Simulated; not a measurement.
```
In Ga As
1.0
     4.10979    0.00000    0.00000
     0.00000    4.10979    0.00000
     0.00000    0.00000   17.51174
In Ga As
1 5 6
Direct
  0.00000 0.00000 0.50000
  0.00000 0.00000 0.83755
  0.50000 0.50000 0.00000
  0.00000 0.00000 0.16245
  0.50000 0.50000 0.32499
  0.50000 0.50000 0.67501
  0.50000 0.00000 0.08121
  0.00000 0.50000 0.24366
  0.50000 0.00000 0.40556
  0.00000 0.50000 0.59444
  0.50000 0.00000 0.75634
  0.00000 0.50000 0.91879
```

Space group P-4m2; a structure generated by program, which may or may not match a known phase.

Theory: DFT PBE, scalar-relativistic, plane waves, PAW.

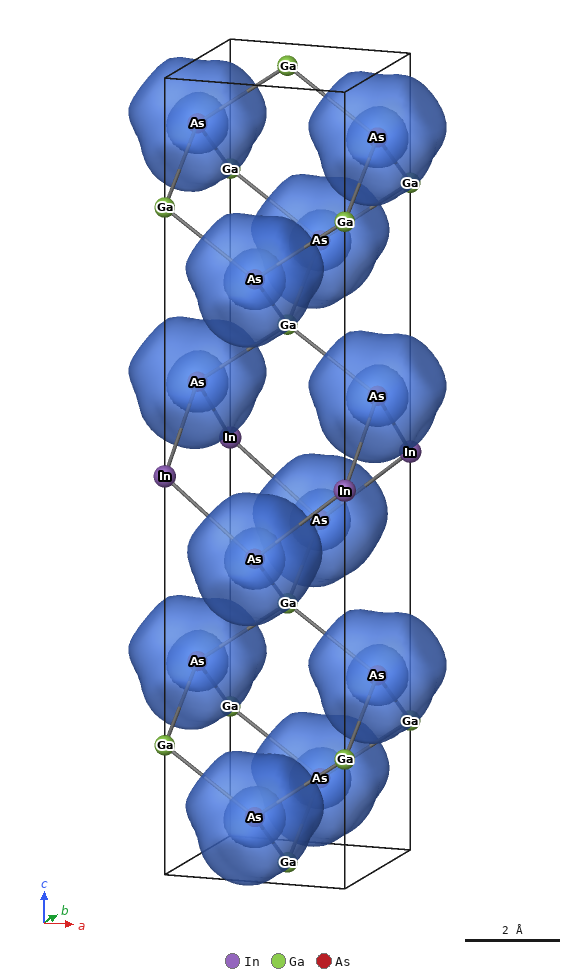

InGa5As6. Isosurface of the ELF at 0.55 (blue), seen slightly off an axis. Core shells and regions of very low density are left out. Sticks mark near contacts.

Core electrons are frozen (PAW), and the valence fields are smoothed inside the atomic spheres.

Question: What do the ELF domains correspond to?

Answer: The ELF exceeds this value in six regions on As in which the atom's valence shell and bonds are merged, counted in one cell of 12 atoms. Regions shared between cells count once. Along the contacts the grid gives the following. Ga–As (2.49 Å): the ELF peaks at about 0.80 between the atoms. In–As (2.64 Å): the ELF peaks at about 0.75 between the atoms.

Time and hardware: the PBE cell relaxation behind this (12 atoms in its input) took 26 min on one thread of Intel Xeon at 2.5 GHz (Skylake/Cascade Lake), with a peak memory of 1.5 GiB. The command was `dft run input.yaml --threads 1 --pin off --max-ram 2560MiB --backend cpu --events-out ev --progress --plain --runs-dir out`. The host was shared with other jobs. The program was a development build.
